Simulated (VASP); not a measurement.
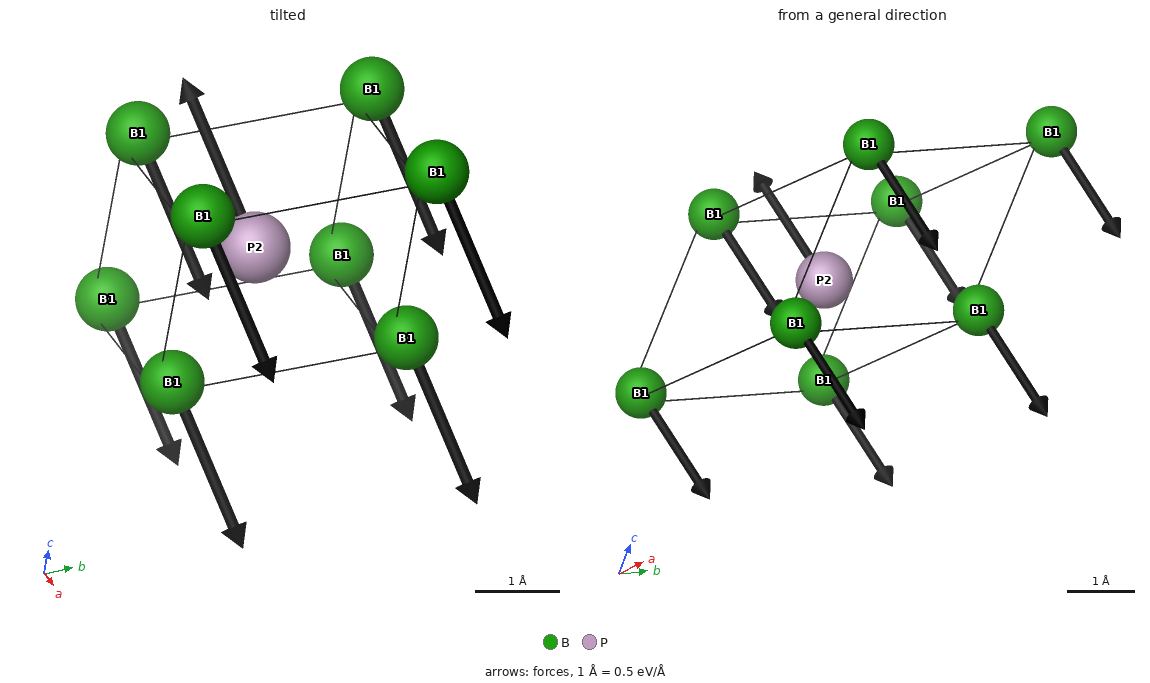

Structure drawing (spheres-only), viewed slightly off an axis and from a general direction. Thin lines show the simulation cell, with boundary atoms drawn in all their periodic places. The arrows are the computed forces on the atoms.

System: BP. The calculation used DFT, PBEsol, plane waves, PAW in VASP 6.6.1, with a plane-wave cutoff of 520 eV, an 8×8×8 grid in reciprocal space, Fermi-Dirac smearing of 0.02 eV.

> Are the atoms in equilibrium?

No. The atoms still feel forces of up to about 0.9 eV/Å, far above a usual threshold of 0.01 to 0.03 eV/Å.

> Identify the atom with the maximum force.

B1 and P2, about 0.9 eV/Å.

The structure comes from a structure type filled with these elements by a generator (whether the compound takes this form wasn't checked). Earlier steps of the study may have refined or changed the cell and positions. It was run through VASP as a DFT input.

Run time: the PBEsol single point behind this (2 atoms in its input) took 30 s of wall time on one MPI rank of Intel Xeon Platinum 8488C. Launch command: `mpirun -np 1 vasp_std`. The host was shared with other jobs.
